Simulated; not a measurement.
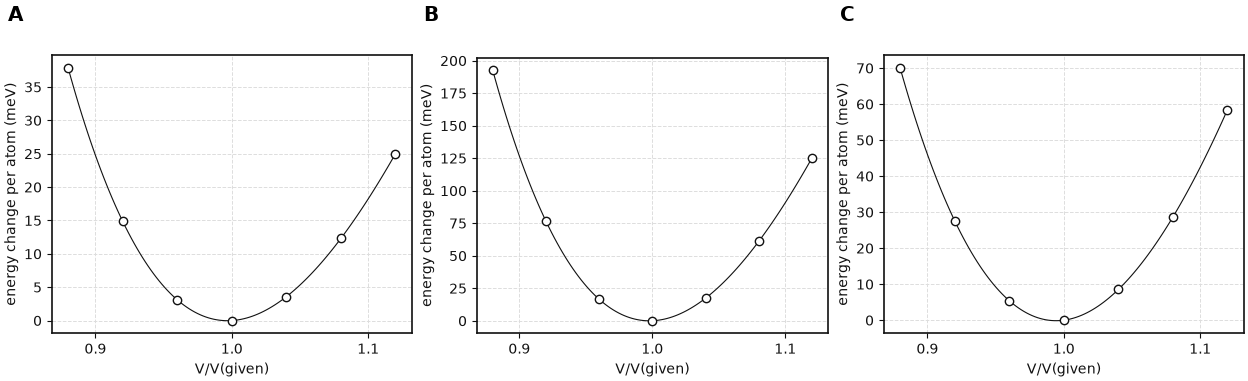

Each panel shows the energy change per atom against V/V(given) for one of these solids: Rh, Fm-3m (No. 225), 14.3 Å³/atom; Ti, Pm-3m (No. 221), 19.2 Å³/atom; Tl, Fm-3m (No. 225), 33.5 Å³/atom.

Method: plane-wave DFT, scalar-relativistic PAW made under PBE with cores redone for the functional, no dispersion; the given relaxed cell is scaled uniformly, energy at zero smearing counts from the unscaled cell, pressure at the given Fermi-Dirac smearing is positive in compression. Level: RPBE, no spin polarisation.

Q: Which panel belongs to which solid?

A: A is Tl (energy change per atom from 0.00 meV to 37.85 meV, V0 33.41 Å³/atom, B0 20.2 GPa); B is Rh (energy change per atom from 0 meV to 193 meV, V0 14.3 Å³/atom, B0 238 GPa); C is Ti (energy change per atom from 0.00 meV to 70.02 meV, V0 19.09 Å³/atom, B0 74 GPa).

Cost: 21 timed runs behind this (RPBE equation of state) took 0.61 to 1.3 s of wall time each (median 0.78 s), on 2 to 4 threads (processor not recorded). The program was a development build.
